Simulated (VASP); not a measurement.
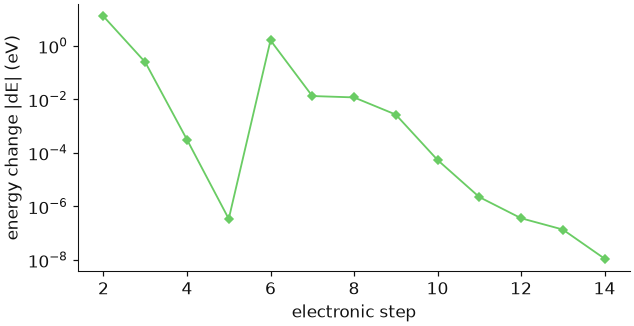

The plot shows the electronic steps of a calculation: energy change |dE|.

BN (2 atoms in the cell), run with VASP.

INCAR
```
ENCUT = 520.000000
SIGMA = 0.020000
EDIFF = 1.00e-07
GGA = PE
PREC = Accurate
IBRION = -1
ISIF = 2
ISMEAR = -1
NBANDS = 11
NSW = 0
LASPH = .TRUE.
LCHARG = .FALSE.
LWAVE = .FALSE.
LREAL = .FALSE.
NELM = 98
NELECT = 5
```

KPOINTS
```
KPOINTS created by Atomic Simulation Environment
0
Gamma
12 12 12
0 0 0
```

POSCAR
```
B  N
 1.0000000000000000
     0.0139804944000000    1.8007577048000001    1.8007577048000001
     1.8007577048000001    0.0139804944000000    1.8007577048000001
     1.8007577048000001    1.8007577048000001    0.0139804944000000
 B   N
   1   1
Cartesian
  0.0001900886880267  0.0001900886880267  0.0001900886880267
  0.9036838873119736  0.9036838873119736  0.9036838873119736
```

> How did this run end?

The run converged; it took 14 steps. The energy change comes down, with one marked jump up, by about 7 orders of magnitude, at step 6. The jump at step 6 comes where the charge density, held fixed for the first 5 steps, starts to be updated.

> Read the energy change at the first and at the last step drawn.

It starts near 10 and ends near 10⁻⁸ eV.

> Is anything amiss with this input?

The input holds a fault (wrong number of electrons). The SCF closed all the same, which doesn't make the results meaningful for the real system.

Cost: the VASP run behind this (2 atoms in its input) took 16 s on one MPI rank of Intel Xeon Platinum 8488C. Launch command: `mpirun -np 1 vasp_std`. The host was shared with other jobs.
